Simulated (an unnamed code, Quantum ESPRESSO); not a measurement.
# silicene, 1 layer in a field-effect set-up, part 3 of 7

Wanted: induced charge and band edges of silicene, 1 layer beside a charged plate.

Quantum ESPRESSO 7.5; plane-wave DFT, PBE, PseudoDojo norm-conserving pseudopotentials; geometry by the unnamed code with PAW datasets.

So far. Step 3 (Ground state: neutral sheet, no gate): By band count these two levels touch or overlap: there is no gap, and they are no band edges. Step 3 (Ground state: neutral sheet, no gate): The run needed 14 iterations to bring the estimated error under 1e-07 Ry.

**6. Bands along a path: neutral sheet, no gate**

A bands run reads the converged density and follows the path given under K_POINTS.

Input file g0.bands.in:

```
&control
  prefix = 'g0.bands'
  outdir = './out'
  pseudo_dir = './pseudo'
  calculation = 'bands'
  tefield = .true.
  dipfield = .true.
/
&system
  ibrav = 0
  nat = 2
  ntyp = 1
  ecutwfc = 28
  ecutrho = 112
  occupations = 'smearing'
  smearing = 'fd'
  degauss = 0.004
  edir = 3
  emaxpos = 0.246352
  eopreg = 0.01
  eamp = 0.0
  nbnd = 10
/
&electrons
  conv_thr = 1e-07
  mixing_beta = 0.4
  electron_maxstep = 120
  mixing_mode = 'local-TF'
/
ATOMIC_SPECIES
  Si  28.0850  Si.dojo-sr-pbe-0.4.1-standard.upf
CELL_PARAMETERS angstrom
  3.86999999997357 0.00000000000000 0.00000000000000
  -1.93499999998679 3.35151831262289 0.00000000000000
  0.00000000000000 0.00000000000000 22.45000000000000
ATOMIC_POSITIONS crystal
  Si  0.666666666667 0.333333333333 0.489977728300
  Si  0.333333333333 0.666666666667 0.510022271700
K_POINTS crystal_b
4
  0.0000000000 0.0000000000 0.0000000000 14
  0.5000000000 0.0000000000 0.0000000000 14
  0.3333333333 0.3333333333 0.0000000000 14
  0.0000000000 0.0000000000 0.0000000000 1
```

Run with:

```
> cp -r out/g0.save out/g0.bands.save
> cp out/g0.xml out/g0.bands.xml
> OMP_NUM_THREADS=1 mpirun -n 2 pw.x -nk 2 -in g0.bands.in > g0.bands.out
```

What it wrote:

```text
[banner, memory and clock lines left out]
Program PWSCF v.7.5 starts

          URL

     Presently no symmetry can be used with electric field

     Atomic positions and unit cell read from directory:
     ./out/g0.bands.save/

     G-vector sticks info

     bravais-lattice index     =            0
     lattice parameter (alat)  =       7.3132  a.u.
     unit-cell volume          =    1965.0134 (a.u.)^3
     number of atoms/cell      =            2
     number of atomic types    =            1
     number of electrons       =         8.00
     number of Kohn-Sham states=           10
     kinetic-energy cutoff     =      28.0000  Ry
     charge density cutoff     =     112.0000  Ry
     Exchange-correlation= PBE
                           (   1   4   3   4   0   0   0)

     celldm(1)=   7.313240  celldm(2)=   0.000000  celldm(3)=   0.000000
     celldm(4)=   0.000000  celldm(5)=   0.000000  celldm(6)=   0.000000

     crystal axes: (cart. coord. in units of alat)
               a(1) = (   1.000000   0.000000   0.000000 )
               a(2) = (  -0.500000   0.866025   0.000000 )
               a(3) = (   0.000000   0.000000   5.801034 )

     reciprocal axes: (cart. coord. in units 2 pi/alat)
               b(1) = (  1.000000  0.577350 -0.000000 )
               b(2) = (  0.000000  1.154701  0.000000 )
               b(3) = (  0.000000 -0.000000  0.172383 )

     PseudoPot. # 1 for Si read from file:
     ./pseudo/Si.dojo-sr-pbe-0.4.1-standard.upf
     Pseudo is Norm-conserving + core correction, Zval =  4.0
     Generated using ONCVPSP code by D. R. Hamann
     Using radial grid of 1510 points,  6 beta functions with:
                l(1) =   0
                l(2) =   0
                l(3) =   1
                l(4) =   1
                l(5) =   2
                l(6) =   2

     atomic species   valence    mass     pseudopotential
     Si                4.00    28.08500     Si( 1.00)

     No symmetry found

   Cartesian axes

     site n.     atom                  positions (alat units)
         1        Si     tau(   1) = (   0.5000000   0.2886751   2.8423773  )
         2        Si     tau(   2) = (  -0.0000000   0.5773503   2.9586563  )

     number of k points=    43  Fermi-Dirac smearing, width (Ry)=  0.0040
                       cart. coord. in units 2pi/alat
        k(    1) = (   0.0000000   0.0000000   0.0000000), wk =   0.0465116
        k(    2) = (   0.0357143   0.0206197   0.0000000), wk =   0.0465116
        k(    3) = (   0.0714286   0.0412393   0.0000000), wk =   0.0465116
        k(    4) = (   0.1071429   0.0618590   0.0000000), wk =   0.0465116
        k(    5) = (   0.1428571   0.0824786   0.0000000), wk =   0.0465116
        k(    6) = (   0.1785714   0.1030983   0.0000000), wk =   0.0465116
        k(    7) = (   0.2142857   0.1237179   0.0000000), wk =   0.0465116
        k(    8) = (   0.2500000   0.1443376   0.0000000), wk =   0.0465116
        k(    9) = (   0.2857143   0.1649572   0.0000000), wk =   0.0465116
        k(   10) = (   0.3214286   0.1855769   0.0000000), wk =   0.0465116
        k(   11) = (   0.3571429   0.2061965   0.0000000), wk =   0.0465116
        k(   12) = (   0.3928571   0.2268162   0.0000000), wk =   0.0465116
        k(   13) = (   0.4285714   0.2474358   0.0000000), wk =   0.0465116
        k(   14) = (   0.4642857   0.2680555   0.0000000), wk =   0.0465116
        k(   15) = (   0.5000000   0.2886751   0.0000000), wk =   0.0465116
        k(   16) = (   0.4880952   0.3092948   0.0000000), wk =   0.0465116
        k(   17) = (   0.4761905   0.3299144   0.0000000), wk =   0.0465116
        k(   18) = (   0.4642857   0.3505341   0.0000000), wk =   0.0465116
        k(   19) = (   0.4523810   0.3711537   0.0000000), wk =   0.0465116
        k(   20) = (   0.4404762   0.3917734   0.0000000), wk =   0.0465116
        k(   21) = (   0.4285714   0.4123930   0.0000000), wk =   0.0465116
        k(   22) = (   0.4166667   0.4330127   0.0000000), wk =   0.0465116
        k(   23) = (   0.4047619   0.4536324   0.0000000), wk =   0.0465116
        k(   24) = (   0.3928571   0.4742520   0.0000000), wk =   0.0465116
        k(   25) = (   0.3809524   0.4948717   0.0000000), wk =   0.0465116
        k(   26) = (   0.3690476   0.5154913   0.0000000), wk =   0.0465116
        k(   27) = (   0.3571429   0.5361110   0.0000000), wk =   0.0465116
        k(   28) = (   0.3452381   0.5567306   0.0000000), wk =   0.0465116
        k(   29) = (   0.3333333   0.5773503   0.0000000), wk =   0.0465116
        k(   30) = (   0.3095238   0.5361110   0.0000000), wk =   0.0465116
        k(   31) = (   0.2857143   0.4948717   0.0000000), wk =   0.0465116
        k(   32) = (   0.2619048   0.4536324   0.0000000), wk =   0.0465116
        k(   33) = (   0.2380952   0.4123930   0.0000000), wk =   0.0465116
        k(   34) = (   0.2142857   0.3711537   0.0000000), wk =   0.0465116
        k(   35) = (   0.1904762   0.3299144   0.0000000), wk =   0.0465116
        k(   36) = (   0.1666667   0.2886751   0.0000000), wk =   0.0465116
        k(   37) = (   0.1428571   0.2474358   0.0000000), wk =   0.0465116
        k(   38) = (   0.1190476   0.2061965   0.0000000), wk =   0.0465116
        k(   39) = (   0.0952381   0.1649572   0.0000000), wk =   0.0465116
        k(   40) = (   0.0714286   0.1237179   0.0000000), wk =   0.0465116
        k(   41) = (   0.0476190   0.0824786   0.0000000), wk =   0.0465116
        k(   42) = (   0.0238095   0.0412393   0.0000000), wk =   0.0465116
        k(   43) = (   0.0000000   0.0000000   0.0000000), wk =   0.0465116

     Dense  grid:    39431 G-vectors     FFT dimensions: (  25,  25, 144)

     The potential is recalculated from file :
     ./out/g0.bands.save/charge-density

     Adding external electric field

     Computed dipole along edir(3) :
        Dipole               -0.0001 Ry au,         -0.0002 Debye
        Dipole field         -0.0000 Ry au,

        Potential amp.        0.0000 Ry
        Total length         42.0001 bohr

     Starting wfcs are    8 randomized atomic wfcs +    2 random wfcs

     Band Structure Calculation
     Davidson diagonalization with overlap
     c_bands:  1 eigenvalues not converged
     c_bands:  1 eigenvalues not converged

     ethr =  1.25E-09,  avg # of iterations = 59.0

     End of band structure calculation

          k = 0.0000 0.0000 0.0000 (  4955 PWs)   bands (ev):

   -14.1552  -6.2369  -4.3341  -4.3341  -1.2383  -0.4832  -0.1007  -0.1007
     1.2858   1.5648

          k = 0.0357 0.0206 0.0000 (  4927 PWs)   bands (ev):

   -14.1404  -6.2258  -4.4657  -4.3622  -1.1249  -0.4730  -0.1080  -0.0438
     1.3024   1.5801

          k = 0.0714 0.0412 0.0000 (  4911 PWs)   bands (ev):

   -14.0959  -6.1953  -4.8028  -4.4418  -0.8889  -0.4436  -0.0745   0.1220
     1.3524   1.6247

          k = 0.1071 0.0619 0.0000 (  4909 PWs)   bands (ev):

   -14.0219  -6.1595  -5.2375  -4.5608  -0.7842  -0.3968   0.1727   0.3836
     1.4355   1.6929

          k = 0.1429 0.0825 0.0000 (  4905 PWs)   bands (ev):

   -13.9187  -6.1987  -5.6263  -4.7046  -0.8723  -0.3418   0.6475   0.7259
     1.5511   1.7590

          k = 0.1786 0.1031 0.0000 (  4887 PWs)   bands (ev):

   -13.7868  -6.5276  -5.7210  -4.8601  -1.0364  -0.2992   1.1339   1.1897
     1.6899   1.7448

          k = 0.2143 0.1237 0.0000 (  4891 PWs)   bands (ev):

   -13.6269  -7.0271  -5.6226  -5.0166  -1.2219  -0.3042   1.3882   1.5930
     1.8885   1.9569

          k = 0.2500 0.1443 0.0000 (  4901 PWs)   bands (ev):

   -13.4401  -7.5550  -5.4636  -5.1664  -1.4070  -0.4070   1.2850   2.0881
     2.1020   2.4514

          k = 0.2857 0.1650 0.0000 (  4905 PWs)   bands (ev):

   -13.2280  -8.0780  -5.3039  -5.2709  -1.5814  -0.6322   1.2839   2.3483
     2.5954   2.7037

          k = 0.3214 0.1856 0.0000 (  4907 PWs)   bands (ev):

   -12.9932  -8.5834  -5.4250  -5.0537  -1.7400  -0.9458   1.4013   2.6251
     2.9867   3.0642

          k = 0.3571 0.2062 0.0000 (  4910 PWs)   bands (ev):

   -12.7404  -9.0617  -5.5271  -4.8191  -1.8833  -1.2911   1.6009   2.9296
     3.3025   3.3933

          k = 0.3929 0.2268 0.0000 (  4910 PWs)   bands (ev):

   -12.4785  -9.5012  -5.6082  -4.5776  -2.0229  -1.6127   1.8515   3.2525
     3.5310   3.6427

          k = 0.4286 0.2474 0.0000 (  4936 PWs)   bands (ev):

   -12.2257  -9.8819  -5.6670  -4.3481  -2.1892  -1.8421   2.1263   3.5317
     3.5621   3.8414

          k = 0.4643 0.2681 0.0000 (  4940 PWs)   bands (ev):

   -12.0222 -10.1626  -5.7025  -4.1679  -2.3640  -1.9503   2.3825   3.4741
     3.5623   4.0438

          k = 0.5000 0.2887 0.0000 (  4924 PWs)   bands (ev):

   -11.9385 -10.2721  -5.7144  -4.0958  -2.4412  -1.9799   2.5074   3.3705
     3.5601   4.2496

          k = 0.4881 0.3093 0.0000 (  4930 PWs)   bands (ev):

   -11.9332 -10.2723  -5.7505  -4.0878  -2.4419  -1.9332   2.4977   3.3739
     3.4853   4.3146

          k = 0.4762 0.3299 0.0000 (  4938 PWs)   bands (ev):

   -11.9174 -10.2732  -5.8522  -4.0654  -2.4441  -1.7979   2.4633   3.3305
     3.3842   4.4454

          k = 0.4643 0.3505 0.0000 (  4928 PWs)   bands (ev):

   -11.8911 -10.2753  -6.0042  -4.0313  -2.4484  -1.5860   2.3890   3.1827
     3.4007   4.5733

          k = 0.4524 0.3712 0.0000 (  4908 PWs)   bands (ev):

   -11.8542 -10.2797  -6.1888  -3.9878  -2.4557  -1.3120   2.2612   3.0858
     3.4223   4.6339

          k = 0.4405 0.3918 0.0000 (  4922 PWs)   bands (ev):

   -11.8068 -10.2880  -6.3904  -3.9358  -2.4674  -0.9896   2.0877   3.0461
     3.4473   4.6844

          k = 0.4286 0.4124 0.0000 (  4912 PWs)   bands (ev):

   -11.7489 -10.3020  -6.5964  -3.8755  -2.4852  -0.6293   1.8918   3.0483
     3.4728   4.7459

          k = 0.4167 0.4330 0.0000 (  4922 PWs)   bands (ev):

   -11.6805 -10.3242  -6.7967  -3.8068  -2.5112  -0.2396   1.6941   3.0764
     3.4938   4.8182

          k = 0.4048 0.4536 0.0000 (  4930 PWs)   bands (ev):

   -11.6017 -10.3574  -6.9833  -3.7295  -2.5476   0.1733   1.5081   3.1199
     3.5025   4.8602

          k = 0.3929 0.4743 0.0000 (  4934 PWs)   bands (ev):

   -11.5124 -10.4045  -7.1494  -3.6433  -2.5967   0.6044   1.3422   3.1704
     3.4866   4.6638

          k = 0.3810 0.4949 0.0000 (  4934 PWs)   bands (ev):

   -11.4128 -10.4683  -7.2896  -3.5482  -2.6605   1.0489   1.2022   3.2184
     3.4312   4.4585

          k = 0.3690 0.5155 0.0000 (  4940 PWs)   bands (ev):

   -11.3029 -10.5508  -7.4002  -3.4442  -2.7404   1.0918   1.5014   3.2482
     3.3264   4.2785

          k = 0.3571 0.5361 0.0000 (  4940 PWs)   bands (ev):

   -11.1827 -10.6527  -7.4788  -3.3311  -2.8372   1.0130   1.9520   3.1796
     3.2349   4.1534

          k = 0.3452 0.5567 0.0000 (  4946 PWs)   bands (ev):

   -11.0522 -10.7736  -7.5250  -3.2092  -2.9503   0.9664   2.3715   3.0237
     3.1553   4.1080

          k = 0.3333 0.5774 0.0000 (  4944 PWs)   bands (ev):

   -10.9116 -10.9116  -7.5399  -3.0785  -3.0785   0.9512   2.5920   3.0130
     3.0130   4.1397

          k = 0.3095 0.5361 0.0000 (  4954 PWs)   bands (ev):

   -11.2274 -10.6001  -7.4857  -3.3712  -2.7915   1.0072   2.2695   2.6339
     3.2497   4.3418

          k = 0.2857 0.4949 0.0000 (  4936 PWs)   bands (ev):

   -11.5752 -10.2490  -7.3392  -3.6953  -2.4724   1.1589   1.8526   2.2273
     2.9411   4.5506

          k = 0.2619 0.4536 0.0000 (  4942 PWs)   bands (ev):

   -11.9328  -9.8589  -7.1227  -4.0312  -2.1250   1.3614   1.4552   1.8589
     2.5406   4.0597

          k = 0.2381 0.4124 0.0000 (  4928 PWs)   bands (ev):

   -12.2839  -9.4312  -6.8541  -4.3631  -1.7557   1.0925   1.3320   1.8049
     2.1580   3.6011

          k = 0.2143 0.3712 0.0000 (  4918 PWs)   bands (ev):

   -12.6177  -8.9673  -6.5480  -4.6797  -1.3760   0.7715   1.0190   1.8244
     2.0944   3.2030

          k = 0.1905 0.3299 0.0000 (  4928 PWs)   bands (ev):

   -12.9268  -8.4694  -6.2170  -4.9729  -1.0074   0.4969   0.7024   1.5654
     2.3595   2.9342

          k = 0.1667 0.2887 0.0000 (  4906 PWs)   bands (ev):

   -13.2065  -7.9412  -5.8737  -5.2361  -0.6878   0.2720   0.4116   1.4172
     2.2982   2.7322

          k = 0.1429 0.2474 0.0000 (  4890 PWs)   bands (ev):

   -13.4534  -7.3893  -5.5317  -5.4624  -0.4689   0.0963   0.1500   1.4241
     2.0608   2.4476

          k = 0.1190 0.2062 0.0000 (  4896 PWs)   bands (ev):

   -13.6653  -6.8304  -5.6383  -5.2060  -0.3703  -0.0841  -0.0359   1.5835
     1.8300   2.2242

          k = 0.0952 0.1650 0.0000 (  4892 PWs)   bands (ev):

   -13.8404  -6.3356  -5.7006  -4.9129  -0.3542  -0.2989  -0.1255   1.5260
     1.6465   1.7522

          k = 0.0714 0.1237 0.0000 (  4897 PWs)   bands (ev):

   -13.9776  -6.1544  -5.4163  -4.6681  -0.5176  -0.3843  -0.1589   0.8095
     1.4855   1.7273

          k = 0.0476 0.0825 0.0000 (  4899 PWs)   bands (ev):

   -14.0761  -6.1833  -4.9252  -4.4849  -0.7859  -0.4323  -0.1435   0.2671
     1.3746   1.6438

          k = 0.0238 0.0412 0.0000 (  4915 PWs)   bands (ev):

   -14.1354  -6.2222  -4.5065  -4.3721  -1.0904  -0.4696  -0.1142  -0.0198
     1.3080   1.5851

          k = 0.0000 0.0000 0.0000 (  4955 PWs)   bands (ev):

   -14.1552  -6.2369  -4.3341  -4.3341  -1.2383  -0.4832  -0.1007  -0.1007
     1.2858   1.5648

     XML data file, pseudopotentials, collected wavefunctions

```

Read from the output:

- valence top, on the run's zero: -3.078 eV
- gap by band count: 1.45e-5 eV

Band numbers count within the set of bands kept for display. Electronic bands along the path, in eV, zero at the Fermi level; # counts the bands kept:

```tsv
point	#1	#2	#3	#4	#5	#6	#7	#8
Γ	-11.08	-3.16	-1.26	-1.26	1.84	2.60	2.98	2.98
M	-8.86	-7.19	-2.64	-1.02	0.64	1.10	5.59	6.45
K	-7.83	-7.83	-4.46	0.00	0.00	4.03	5.67	6.09
Γ	-11.08	-3.16	-1.26	-1.26	1.84	2.60	2.98	2.98
```

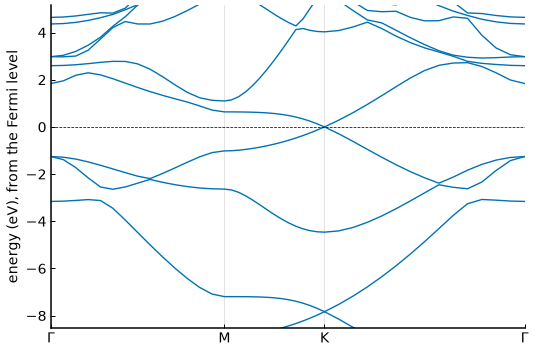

Electronic bands along the path.

By band count these two levels touch or overlap: there is no gap, and they are no band edges.

(Continued in part 4 of 7.)

[Logs are printed without paths, hosts, clocks, repeated set-up lines and the standing remarks that a program may print on its own settings, such as how far it seeks lower states.]

[Hosts, paths, dates, database ids (printed as entryN), source tags and the programs' standing remarks are cut or masked in the printed files.]

[Maps of the electrostatic potential energy from the unnamed code leave out the sawtooth potential of an applied field or a dipole correction, so their vacuum need not be flat; planar profiles and work functions include it.]
